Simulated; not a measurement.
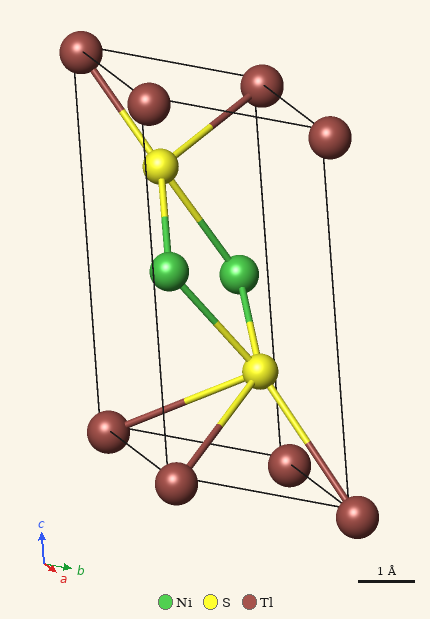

Crystal structure, ball-and-stick style, seen slightly off an axis. One cell (the run's own, in a reduced setting) is framed, with atoms on its boundary repeated.

```cif
data_structure
_symmetry_space_group_name_H-M 'P 1'
_symmetry_Int_Tables_number 1
_cell_length_a 3.6816
_cell_length_b 3.6983
_cell_length_c 6.9163
_cell_angle_alpha 104.898
_cell_angle_beta 102.410
_cell_angle_gamma 92.961
_cell_volume 88.30
loop_
_atom_site_label
_atom_site_type_symbol
_atom_site_fract_x
_atom_site_fract_y
_atom_site_fract_z
_atom_site_occupancy
Ni1 Ni 0.27036 0.74303 0.49461 1
Ni2 Ni 0.72688 0.18829 0.51547 1
S1 S 0.30921 0.33246 0.74798 1
S2 S 0.71253 0.66233 0.29201 1
Tl1 Tl 0.05602 0.02414 0.98687 1
```

Method: DFT, PAW plane waves, r2SCAN; wavefunction cutoff 500 eV, k-points about 0.36 Å⁻¹ apart, Fermi-Dirac smearing of 0.1 eV, collinear spins.

Which sites are magnetic, and in what arrangement?

In the lowest state found: ferromagnetic (within this cell). Site moments: 2 Ni +0.9 to +1.0 μB. The net spin moment of the whole cell is 2.4 μB, including what lies between the atoms and on sites without an arrow.

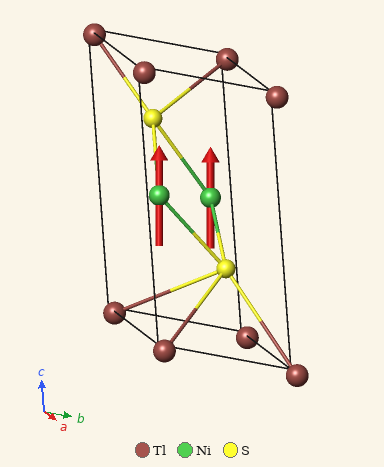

Arrows are the site magnetic moments above 0.25 μB (those induced on non-metal atoms are left out); longer means larger, and red and blue are up and down (without spin-orbit coupling the axis itself is arbitrary).

The picture shows a known structure type with the cell strained and the atoms shaken on purpose; the geometry isn't optimised. It was run through an electronic-structure code as a DFT input.

At this level of theory the cell isn't at rest (force components up to 2.6 eV/Å), so its distances can differ from those at equilibrium, the more so the softer the solid, and its magnetic state may change on relaxation.

Timing: the run behind this (5 atoms in its input) took 2.3 min on one thread (processor not recorded). The program was a development build.
